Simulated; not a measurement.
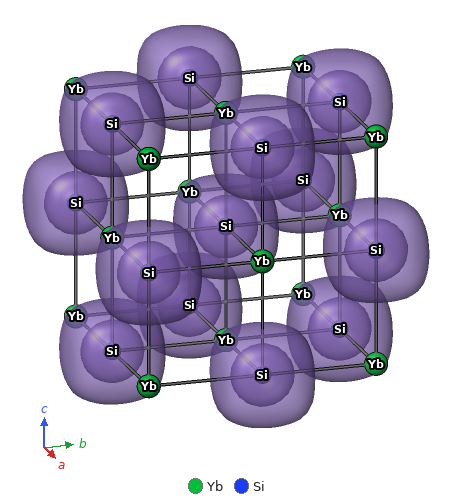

Figure 1: YbSi. Isosurface of the ELF at 0.7 (purple), seen at an oblique angle. Core shells are left out. Sticks mark near contacts.

Space group Fm-3m; built by placing these elements on a known structure type; computed pressure about 5 GPa in this cell; computed without spin polarisation; no Hubbard U on the f states and no spin–orbit coupling.

All numbers below come from DFT, PAW plane waves, r2SCAN.

Core electrons are frozen (PAW), and the valence fields are smoothed inside the atomic spheres.

Describe the localisation domains.

The ELF exceeds this value in four regions wrapped around Si (the valence shell of each), counted in one cell of 8 atoms. Any copies at cell faces, edges or corners count once.

Values along some short contacts:
Yb–Si (2.81 Å): the ELF peaks at about 0.80 in the valence shell of Si, 0.9 Å from its nucleus, and is about 0.30 at the midpoint.

Which way does charge flow, and how much by Bader's partition?

Electrons move from Yb towards Si. Bader charges: Yb +1.35 and Si −1.35 e.

Time and hardware: the run behind this (2 atoms in its input) needed 15 s (wall time) on one thread (processor not recorded). The program was a development build.
